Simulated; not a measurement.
## C₁₆H (charge +1): geometry relaxation (part 2 of 2)

C₁₆H (defect cell, 17 atoms in the cell, total charge +1); DFT PBE-D3(BJ), scalar-relativistic, plane waves, PAW, no spin polarisation; cutoff 420 eV, 3×3×3 k-mesh, Gaussian smearing of 0.02 eV. It belongs to a series of runs on one base structure; here: end point A relaxed.

Geometry of the input (Å; fractional positions):
```
0.0000  3.5700  3.5700
3.5700  0.0000  3.5700
3.5700  3.5700  0.0000
C  0.0000  0.0000  0.0000
C  0.1250  0.1250  0.1250
C  -0.0000  0.0000  0.5000
C  0.1250  0.1250  0.6250
C  -0.0000  0.5000  0.0000
C  0.1250  0.6250  0.1250
C  -0.0000  0.5000  0.5000
C  0.1250  0.6250  0.6250
C  0.5000  -0.0000  0.0000
C  0.6250  0.1250  0.1250
C  0.5000  0.0000  0.5000
C  0.6250  0.1250  0.6250
C  0.5000  0.5000  0.0000
C  0.6250  0.6250  0.1250
C  0.5000  0.5000  0.5000
C  0.6250  0.6250  0.6250
H  0.3644  0.3880  0.3885
```

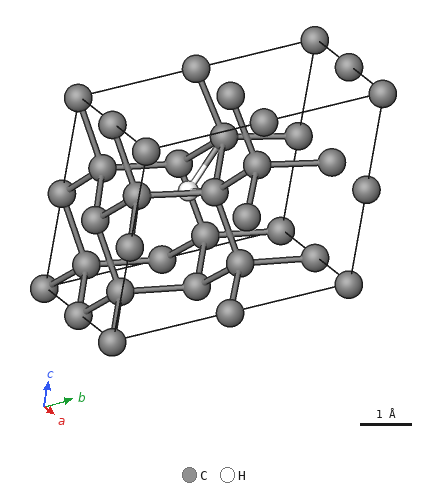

Fig. 1: The geometry at step 5 of the log (ball-and-stick view of the cell of the calculation, seen slightly off an axis).

## Output, continued
```
SCF iter   1: F=—  HF=-4041.992475 eV  |F-HF|=—  |Δ(HF+E_count)|=         —  Δρ=6.64e-3  dr2=1.70e-2  ethr=2.65e-4  ⟨swp⟩=4.6  Hψ=1619  notcnv=0  defer=168
preconditioner: auto → Resta (q_TF=auto, 2.573 Å⁻¹)  ε∞=4.3  [insulator: Δε(μ)=2.620 eV  Ē_g=17.027 eV  σ=0.020 eV  W_gap=1.00  n_scr=26 (ndim 8)  ℏωp=31.1 eV  f_vac=0.000  D(μ)=0.00/eV (n_scr^D=0)  ε∞_Penn≈4.3]
SCF iter   2: F=—  HF=-4041.990518 eV  |F-HF|=—  |Δ(HF+E_count)|=   1.96e-3  Δρ=3.63e-3  dr2=4.75e-3  ethr=2.65e-5  ⟨swp⟩=2.0  Hψ=928  notcnv=0  defer=168
SCF iter   3: F=—  HF=-4041.990052 eV  |F-HF|=—  |Δ(HF+E_count)|=   4.66e-4  Δρ=2.65e-4  dr2=4.34e-5  ethr=7.42e-6  ⟨swp⟩=2.0  Hψ=1021  notcnv=0  defer=168
SCF iter   4: F=—  HF=-4041.990047 eV  |F-HF|=—  |Δ(HF+E_count)|=   5.23e-6  Δρ=7.45e-5  dr2=2.78e-6  ethr=5.38e-9  ⟨swp⟩=5.0  Hψ=2158  notcnv=0
SCF iter   5: F=-4041.990048 eV  HF=-4041.990048 eV  |F-HF|=1.58e-8  |Δ(HF+E_count)|=   1.13e-6  Δρ=1.73e-5  dr2=2.13e-7  ethr=4.35e-9  ⟨swp⟩=2.0  Hψ=1938  notcnv=0
SCF 9 converged in 5 iterations: F = -4041.990048 eV  dr2 = 2.13e-7
  greatest PAW one-centre occupation: 0.655 electrons in one spin orbital (limit 2), on the C atom at site 7 (counted from 0), in its partial waves of l = 0
relax step   9: F+E_penalty+E_count = -4041.99004780 eV  Δ(F+E_penalty+E_count) = -7.503e-3 eV  max|allowed force component| = 4.113e-2 eV/Å  Δτ_max = 0.1204 Å  (5 SCF iters, dr2 threshold 3.44e-6 eV, accepted)
SCF iter   1: F=—  HF=-4041.990440 eV  |F-HF|=—  |Δ(HF+E_count)|=         —  Δρ=1.34e-3  dr2=7.00e-4  ethr=9.68e-6  ⟨swp⟩=3.1  Hψ=1496  notcnv=0  defer=169
preconditioner: auto → Resta (q_TF=auto, 2.573 Å⁻¹)  ε∞=4.3  [insulator: Δε(μ)=2.551 eV  Ē_g=17.028 eV  σ=0.020 eV  W_gap=1.00  n_scr=26 (ndim 8)  ℏωp=31.1 eV  f_vac=0.000  D(μ)=0.00/eV (n_scr^D=0)  ε∞_Penn≈4.3]
SCF iter   2: F=—  HF=-4041.990355 eV  |F-HF|=—  |Δ(HF+E_count)|=   8.51e-5  Δρ=7.22e-4  dr2=1.88e-4  ethr=1.09e-6  ⟨swp⟩=1.2  Hψ=801  notcnv=0  defer=169
SCF iter   3: F=—  HF=-4041.990331 eV  |F-HF|=—  |Δ(HF+E_count)|=   2.39e-5  Δρ=6.57e-5  dr2=2.66e-6  ethr=2.94e-7  ⟨swp⟩=2.0  Hψ=951  notcnv=0  defer=169
SCF iter   4: F=—  HF=-4041.990332 eV  |F-HF|=—  |Δ(HF+E_count)|=   8.26e-7  Δρ=1.76e-5  dr2=1.54e-7  ethr=4.15e-9  ⟨swp⟩=2.0  Hψ=888  notcnv=0  defer=169
SCF iter   5: F=-4041.990332 eV  HF=-4041.990332 eV  |F-HF|=2.46e-9  |Δ(HF+E_count)|=   5.61e-8  Δρ=4.19e-6  dr2=1.21e-8  ethr=1.56e-10  ⟨swp⟩=4.0  Hψ=1917  notcnv=0
SCF 10 converged in 5 iterations: F = -4041.990332 eV  dr2 = 1.21e-8
relax step  10: F+E_penalty+E_count = -4041.99033220 eV  Δ(F+E_penalty+E_count) = -2.844e-4 eV  max|allowed force component| = 1.099e-2 eV/Å  Δτ_max = 0.0224 Å  (5 SCF iters, accepted)
SCF converged after 5 iterations
Free energy (F): -4041.990332 eV
Harris-Foulkes:  -4041.990332 eV  (|F-HF|=2.46e-9)
Internal energy: -4041.990332 eV  (E = F + TS)
E sigma→0 (E₀):  -4041.990332 eV
Fermi energy:    14.771448 eV
--- Per-component energies (eV) ---
  E_band       = 275.216383
  E_kinetic    = 1473.065009
  E_local      = -975.161906  (includes V_loc(G=0)·N_el)
  E_nonlocal   = 425.600355
  E_hartree    = 212.123965
  E_xc         = -778.587245
  E_vxc        = -966.556243  (∫ρ·V_xc dr)
  E_paw        = -1587.004248  (= ΣΔE_a)
  E_vpaw       = -105.977626  (= ΣTr[D̂ρ^β])
  E_aug_tail   = -0.001094  (compensation charges beyond the density's cutoff)
  E_ewald      = -2808.792135
  E_disp       = -3.233033  (pairwise vdW)
  E_smearing   = -0.000000  (= −TS)
  E_closure    = -0.000000  (closes the sum)
  E_deformation_potential = 21.846849  (in the stress; not in F)
  Σ components = -4041.990332   (vs F -4041.990332, Δ=0.00e0)
--- Forces (eV/Å), atoms counted from 1 ---
  atom   1  C     -0.00062872    -0.00245614    -0.00304017
  atom   2  C      0.00029288     0.00189500    -0.00137070
  atom   3  C      0.00435714    -0.00112306    -0.00938978
  atom   4  C      0.00035774    -0.00240926     0.00101945
  atom   5  C      0.00023559    -0.00518592    -0.00156804
  atom   6  C      0.00137438    -0.00014823    -0.00277745
  atom   7  C      0.00092285    -0.00374346    -0.00139934
  atom   8  C     -0.00800100     0.00846112     0.01068781
  atom   9  C     -0.00047762     0.00143449    -0.00144877
  atom  10  C      0.00002547    -0.00021268     0.00051247
  atom  11  C      0.00234997     0.00112020     0.00134252
  atom  12  C      0.00062763     0.00099634     0.00898230
  atom  13  C     -0.00352199     0.00096314     0.00130500
  atom  14  C     -0.00167449     0.00632238     0.00020375
  atom  15  C      0.01098514    -0.00940370    -0.00745267
  atom  16  C     -0.00694959     0.00105415     0.00672922
  atom  17  H     -0.00029401     0.00242260    -0.00232423
  max |Σ_I F_I| component: 1.86e-5 eV/Å
--- Relaxed structure (10 steps of the walk, 10 accepted, 0 SCFs on fresh bases) ---
  F+E_penalty+E_count = -4041.99033220 eV   max|allowed force component| = 1.099e-2 eV/Å
  atoms:
    - { symbol: C, position: [0.0025708098530928735, -0.0011071808540932303, -0.010326537171846496] }
    - { symbol: C, position: [0.13127560060529359, 0.12314469769653517, 0.11051092057715173] }
    - { symbol: C, position: [0.01001704629108985, -0.0011072373803505658, 0.4839476008628806] }
    - { symbol: C, position: [0.12720252810356159, 0.12213138168361626, 0.6161680491353565] }
    - { symbol: C, position: [0.0014768026468340856, 0.49871382622049304, -0.007396820336243115] }
    - { symbol: C, position: [0.12524111305408359, 0.6257647735107258, 0.11574814931536759] }
    - { symbol: C, position: [-0.009320628337437048, 0.5001358800816466, 0.4901652410724828] }
    - { symbol: C, position: [0.09728067172849225, 0.635746325756863, 0.6270087674431502] }
    - { symbol: C, position: [0.505900942688766, -0.0011456975230143551, -0.011100129207600007] }
    - { symbol: C, position: [0.6285762878783325, 0.12320739341692866, 0.11499762457894314] }
    - { symbol: C, position: [0.5038891428908708, -0.002390211417531485, 0.48851958087114955] }
    - { symbol: C, position: [0.6403242330875614, 0.11314840443845903, 0.6145367971900597] }
    - { symbol: C, position: [0.49987043277998805, 0.4970342411045838, -0.005843507272856374] }
    - { symbol: C, position: [0.6297918044233879, 0.6248850528217502, 0.11199310695870968] }
    - { symbol: C, position: [0.5338978643772998, 0.49198571106848726, 0.4777105738145372] }
    - { symbol: C, position: [0.621035659596049, 0.6249745064844182, 0.6207472522550785] }
    - { symbol: H, position: [0.31539298833273344, 0.41288473289048233, 0.5511010299136787] }
```

## Trajectory as extended XYZ (Å, eV, eV/Å), 10 frames, from step=1 to step=10
```
17
Lattice="0.0000 3.5700 3.5700 3.5700 0.0000 3.5700 3.5700 3.5700 0.0000" Properties=species:S:1:pos:R:3:forces:R:3 step=1 energy=-4041.07145
C     0.0000    0.0000    0.0000    0.3332   0.2735   0.2711
C     0.8925    0.8925    0.8925   -0.0317   0.0001   0.0025
C     1.7850    1.7850    0.0000   -0.2941  -0.3456   0.3561
C     2.6775    2.6775    0.8925   -0.0884   0.0804  -1.1908
C     1.7850    0.0000    1.7850   -0.2934   0.3577  -0.3471
C     2.6775    0.8925    2.6775   -0.0891  -1.1901   0.0832
C     3.5700    1.7850    1.7850    0.2186  -0.6410  -0.6357
C     4.4625    2.6775    2.6775    1.3795  -0.0285  -0.0264
C     0.0000    1.7850    1.7850    0.3551  -0.2827  -0.2850
C     0.8925    2.6775    2.6775   -1.0759   0.0023   0.0060
C     1.7850    3.5700    1.7850   -0.6000   0.2926  -0.3546
C     2.6775    4.4625    2.6775   -0.1185   1.2379  -0.1019
C     1.7850    1.7850    3.5700   -0.5934  -0.3530   0.2915
C     2.6775    2.6775    4.4625   -0.1191  -0.1045   1.2371
C     3.5700    3.5700    3.5700    0.2614   0.6197   0.6254
C     4.4625    4.4625    4.4625    0.3026   0.0342   0.0296
H     2.7721    2.6879    2.6862    0.4530   0.0472   0.0390
17
Lattice="0.0000 3.5700 3.5700 3.5700 0.0000 3.5700 3.5700 3.5700 0.0000" Properties=species:S:1:pos:R:3:forces:R:3 step=2 energy=-4041.18465
C     0.0021    0.0033    0.0033   -0.0383  -0.0393  -0.0393
C     0.8890    0.8922    0.8923   -0.0024  -0.0005  -0.0003
C     1.7785    1.7797    0.0052    0.0139   0.0197  -0.0176
C     2.6749    2.6773    0.8780   -0.0506   0.0147  -0.3389
C     1.7786    0.0052    1.7797    0.0141  -0.0178   0.0199
C     2.6749    0.8780    2.6774   -0.0503  -0.3373   0.0156
C     3.5724    1.7772    1.7773    0.0321  -0.3211  -0.3167
C     4.4769    2.6771    2.6771    0.4415  -0.0169  -0.0158
C     0.0025    1.7812    1.7812   -0.0339   0.0365   0.0366
C     0.8772    2.6773    2.6774   -0.2395  -0.0026  -0.0018
C     1.7796    3.5710    1.7832   -0.3574   0.1937  -0.2219
C     2.6747    4.4772    2.6772   -0.0627   0.3638  -0.0306
C     1.7797    1.7832    3.5710   -0.3544  -0.2230   0.1951
C     2.6747    2.6771    4.4772   -0.0624  -0.0313   0.3624
C     3.5735    3.5779    3.5780    0.0253   0.2879   0.2928
C     4.4685    4.4631    4.4630    0.1023   0.0091   0.0071
H     2.7943    2.6900    2.6878    0.6222   0.0644   0.0534
17
Lattice="0.0000 3.5700 3.5700 3.5700 0.0000 3.5700 3.5700 3.5700 0.0000" Properties=species:S:1:pos:R:3:forces:R:3 step=3 energy=-4041.25725
C    -0.0030    0.0018    0.0019   -0.1040  -0.1133  -0.1128
C     0.8824    0.8916    0.8918   -0.0172  -0.0034  -0.0036
C     1.7731    1.7782    0.0061    0.0855   0.0865  -0.0754
C     2.6693    2.6767    0.8679   -0.0493   0.0329   0.2104
C     1.7732    0.0060    1.7784    0.0859  -0.0765   0.0875
C     2.6693    0.8678    2.6768   -0.0487   0.2120   0.0329
C     3.5725    1.7684    1.7686   -0.3696  -0.0248  -0.0190
C     4.4865    2.6763    2.6765   -0.1719  -0.0316  -0.0312
C    -0.0022    1.7816    1.7817   -0.0972   0.1139   0.1145
C     0.8662    2.6769    2.6770    0.2765  -0.0005  -0.0003
C     1.7702    3.5739    1.7792   -0.0675  -0.0522   0.0347
C     2.6688    4.4874    2.6767   -0.0716  -0.1920  -0.0539
C     1.7705    1.7792    3.5739   -0.0651   0.0322  -0.0490
C     2.6689    2.6766    4.4875   -0.0707  -0.0537  -0.1934
C     3.5742    3.5861    3.5863   -0.4240  -0.0296  -0.0225
C     4.4687    4.4631    4.4630    0.1227   0.0064   0.0033
H     2.8634    2.6964    2.6928    0.9865   0.0937   0.0781
17
Lattice="0.0000 3.5700 3.5700 3.5700 0.0000 3.5700 3.5700 3.5700 0.0000" Properties=species:S:1:pos:R:3:forces:R:3 step=4 energy=-4041.48790
C    -0.0163   -0.0026   -0.0023   -0.1285  -0.1439  -0.1421
C     0.8672    0.8903    0.8909   -0.0619  -0.0095  -0.0097
C     1.7613    1.7766    0.0063    0.0871   0.0870  -0.0362
C     2.6549    2.6767    0.8561   -0.0311   0.0475   0.8742
C     1.7615    0.0059    1.7771    0.0874  -0.0392   0.0896
C     2.6549    0.8560    2.6771   -0.0266   0.8755   0.0448
C     3.5631    1.7550    1.7556   -1.0588   0.0827   0.0897
C     4.4937    2.6739    2.6744   -0.6940  -0.1424  -0.1446
C    -0.0149    1.7838    1.7841   -0.1145   0.1456   0.1478
C     0.8512    2.6758    2.6762    0.8027   0.0082   0.0054
C     1.7515    3.5769    1.7734    0.4257  -0.3948   0.3974
C     2.6534    4.4990    2.6738   -0.0984  -0.8332  -0.0876
C     1.7520    1.7733    3.5771    0.4274   0.3961  -0.3919
C     2.6535    2.6734    4.4992   -0.0919  -0.0833  -0.8357
C     3.5651    3.5967    3.5973   -1.2477  -0.0612  -0.0485
C     4.4627    4.4622    4.4621    0.2263  -0.0022  -0.0063
H     3.0572    2.7149    2.7078    1.4968   0.0670   0.0538
17
Lattice="0.0000 3.5700 3.5700 3.5700 0.0000 3.5700 3.5700 3.5700 0.0000" Properties=species:S:1:pos:R:3:forces:R:3 step=5 energy=-4041.80812
C    -0.0359   -0.0078   -0.0066    0.1588  -0.0311  -0.0352
C     0.8456    0.8899    0.8918   -0.1049   0.0035  -0.0008
C     1.7486    1.7734    0.0103   -0.1585   0.1385  -0.0841
C     2.6427    2.6700    0.8593    0.0330   0.0607   0.7996
C     1.7493    0.0088    1.7749   -0.1493  -0.0857   0.1389
C     2.6433    0.8588    2.6710    0.0354   0.8007   0.0628
C     3.5381    1.7330    1.7343   -0.4886   0.2829   0.2899
C     4.5055    2.6663    2.6673   -1.0864  -0.1073  -0.1143
C    -0.0359    1.7891    1.7905    0.2119   0.0241   0.0182
C     0.8477    2.6758    2.6768    0.5591   0.0085   0.0062
C     1.7513    3.5683    1.7830    0.3133  -0.2479   0.2178
C     2.6390    4.4967    2.6803   -0.0053  -0.7789  -0.0282
C     1.7525    1.7826    3.5688    0.3117   0.2146  -0.2426
C     2.6398    2.6792    4.4972    0.0005  -0.0287  -0.7844
C     3.5324    3.6186    3.6200   -0.7183  -0.1619  -0.1457
C     4.4739    4.4608    4.4608   -0.2551  -0.0713  -0.0780
H     3.2339    2.7243    2.7065    1.3429  -0.0204  -0.0199
17
Lattice="0.0000 3.5700 3.5700 3.5700 0.0000 3.5700 3.5700 3.5700 0.0000" Properties=species:S:1:pos:R:3:forces:R:3 step=6 energy=-4041.82636
C    -0.0384   -0.0068   -0.0053   -0.1452  -0.1040  -0.0975
C     0.8298    0.8910    0.8933    0.0137   0.0177   0.0166
C     1.7254    1.7771    0.0112    0.2833   0.0201  -0.0811
C     2.6348    2.6702    0.8715   -0.1240   0.0636   0.1749
C     1.7269    0.0091    1.7789    0.2885  -0.0784   0.0180
C     2.6359    0.8710    2.6717   -0.1215   0.1646   0.0647
C     3.5130    1.7215    1.7236   -0.2469   0.0577   0.0338
C     4.4883    2.6586    2.6599    2.8533  -0.1159  -0.0626
C    -0.0389    1.7899    1.7916   -0.1733   0.1123   0.1207
C     0.8524    2.6764    2.6777    0.1714  -0.0085  -0.0146
C     1.7505    3.5632    1.7884    0.1537  -0.0998   0.1131
C     2.6270    4.4876    2.6834   -0.0490  -0.2621  -0.0316
C     1.7521    1.7878    3.5638    0.1289   0.1071  -0.1006
C     2.6285    2.6818    4.4880   -0.0515  -0.0404  -0.2478
C     3.4923    3.6351    3.6379   -0.2850  -0.0480  -0.0937
C     4.4623    4.4572    4.4571   -0.0948  -0.0355  -0.0119
H     3.4302    2.7169    2.6935   -2.6012   0.2496   0.1996
17
Lattice="0.0000 3.5700 3.5700 3.5700 0.0000 3.5700 3.5700 3.5700 0.0000" Properties=species:S:1:pos:R:3:forces:R:3 step=7 energy=-4041.96760
C    -0.0367   -0.0094   -0.0061    0.0000  -0.0190  -0.0183
C     0.8361    0.8881    0.8931   -0.0518  -0.0269  -0.0285
C     1.7363    1.7754    0.0118    0.0115   0.0589  -0.0650
C     2.6414    2.6683    0.8762    0.0394   0.0196  -0.0010
C     1.7403    0.0074    1.7787   -0.0049  -0.0651   0.0471
C     2.6438    0.8749    2.6712    0.0276  -0.0182   0.0229
C     3.5334    1.7267    1.7300    0.0002   0.0532   0.0484
C     4.5135    2.6195    2.6218   -0.2056   0.0735   0.0827
C    -0.0388    1.7863    1.7904    0.0113   0.0371   0.0346
C     0.8565    2.6721    2.6749   -0.0412   0.0078   0.0091
C     1.7516    3.5562    1.7838   -0.0076  -0.0199   0.0244
C     2.6219    4.4839    2.6792    0.0006  -0.0046   0.0212
C     1.7543    1.7824    3.5581   -0.0142   0.0123  -0.0279
C     2.6255    2.6753    4.4848    0.0004   0.0260  -0.0110
C     3.4713    3.6400    3.6447   -0.0374  -0.3475  -0.3551
C     4.4594    4.4456    4.4462   -0.0187   0.0151   0.0177
H     3.3624    2.7952    2.7474    0.2904   0.1979   0.1987
17
Lattice="0.0000 3.5700 3.5700 3.5700 0.0000 3.5700 3.5700 3.5700 0.0000" Properties=species:S:1:pos:R:3:forces:R:3 step=8 energy=-4041.98254
C    -0.0365   -0.0197    0.0024   -0.0120  -0.0564  -0.0628
C     0.8371    0.8705    0.9039   -0.0310   0.0857   0.0244
C     1.7256    1.7699    0.0236    0.1021  -0.0401  -0.0424
C     2.6378    2.6610    0.8816   -0.0395  -0.0020   0.1000
C     1.7519   -0.0088    1.7872   -0.0097  -0.0568  -0.0746
C     2.6511    0.8671    2.6782   -0.0823   0.0626   0.0445
C     3.5327    1.7228    1.7433    0.1569  -0.0740  -0.0909
C     4.5142    2.6009    2.6172   -0.0602  -0.0961  -0.0172
C    -0.0395    1.7724    1.7999   -0.0122  -0.0044  -0.0497
C     0.8536    2.6606    2.6802    0.0354   0.0385   0.0316
C     1.7394    3.5490    1.7857   -0.0009  -0.0161  -0.0330
C     2.6060    4.4795    2.6844   -0.1012   0.1125   0.0418
C     1.7568    1.7726    3.5597   -0.0607  -0.0674  -0.0553
C     2.6321    2.6573    4.4826   -0.1430   0.0485   0.0706
C     3.4543    3.6253    3.6552    0.2347  -0.0211   0.0010
C     4.4490    4.4385    4.4427    0.0077   0.0321   0.1187
H     3.4065    2.9689    2.6585    0.0161   0.0548  -0.0066
17
Lattice="0.0000 3.5700 3.5700 3.5700 0.0000 3.5700 3.5700 3.5700 0.0000" Properties=species:S:1:pos:R:3:forces:R:3 step=9 energy=-4041.99005
C    -0.0403   -0.0264    0.0045   -0.0100   0.0018   0.0090
C     0.8347    0.8647    0.9072    0.0036  -0.0009   0.0102
C     1.7258    1.7635    0.0303   -0.0258   0.0144   0.0176
C     2.6362    2.6549    0.8894   -0.0011  -0.0071  -0.0096
C     1.7535   -0.0194    1.7857   -0.0110   0.0106   0.0006
C     2.6470    0.8615    2.6810    0.0038   0.0031  -0.0067
C     3.5354    1.7172    1.7514   -0.0160   0.0028   0.0067
C     4.5078    2.5895    2.6192    0.0397  -0.0229  -0.0064
C    -0.0432    1.7678    1.8011   -0.0011  -0.0057   0.0050
C     0.8502    2.6561    2.6835    0.0226  -0.0101  -0.0076
C     1.7365    3.5441    1.7902   -0.0043   0.0021   0.0027
C     2.6004    4.4798    2.6897   -0.0026  -0.0031  -0.0169
C     1.7532    1.7651    3.5591    0.0108   0.0087   0.0090
C     2.6304    2.6502    4.4797    0.0086  -0.0162  -0.0040
C     3.4647    3.6108    3.6600   -0.0168   0.0368   0.0411
C     4.4478    4.4348    4.4491    0.0153  -0.0248  -0.0263
H     3.4320    3.0736    2.6049   -0.0158   0.0104  -0.0245
17
Lattice="0.0000 3.5700 3.5700 3.5700 0.0000 3.5700 3.5700 3.5700 0.0000" Properties=species:S:1:pos:R:3:forces:R:3 step=10 energy=-4041.99033
C    -0.0408   -0.0277    0.0052   -0.0006  -0.0025  -0.0030
C     0.8342    0.8632    0.9083    0.0003   0.0019  -0.0014
C     1.7237    1.7635    0.0318    0.0044  -0.0011  -0.0094
C     2.6357    2.6538    0.8901    0.0004  -0.0024   0.0010
C     1.7540   -0.0211    1.7857    0.0002  -0.0052  -0.0016
C     2.6472    0.8603    2.6811    0.0014  -0.0001  -0.0028
C     3.5354    1.7166    1.7522    0.0009  -0.0037  -0.0014
C     4.5080    2.5857    2.6169   -0.0080   0.0085   0.0107
C    -0.0437    1.7664    1.8020   -0.0005   0.0014  -0.0014
C     0.8504    2.6546    2.6839    0.0000  -0.0002   0.0005
C     1.7355    3.5429    1.7904    0.0024   0.0011   0.0013
C     2.5978    4.4799    2.6899    0.0006   0.0010   0.0090
C     1.7536    1.7637    3.5589   -0.0035   0.0010   0.0013
C     2.6307    2.6482    4.4792   -0.0017   0.0063   0.0002
C     3.4618    3.6114    3.6624    0.0110  -0.0094  -0.0075
C     4.4472    4.4332    4.4483   -0.0069   0.0011   0.0067
H     3.4414    3.0934    2.6000   -0.0003   0.0024  -0.0023
```

## Key numbers

| quantity | value |
| --- | --- |
| outcome | converged |
| electrons treated | 64 |
| free energy | −4041.9903 eV |
| Fermi energy | 14.771 eV |
| final volume | 91.00 Å³ |
| largest force (length of the vector) at the end | 0.016 eV/Å |
| hardware | 1 thread of Intel Xeon (Sapphire Rapids), 16 GiB of memory available, shared host |
| wall time | 28 s |
| peak memory | 0.37 GiB |

## Remarks

The k-point mesh may be coarse for a cell of this size, so the results may not be converged.
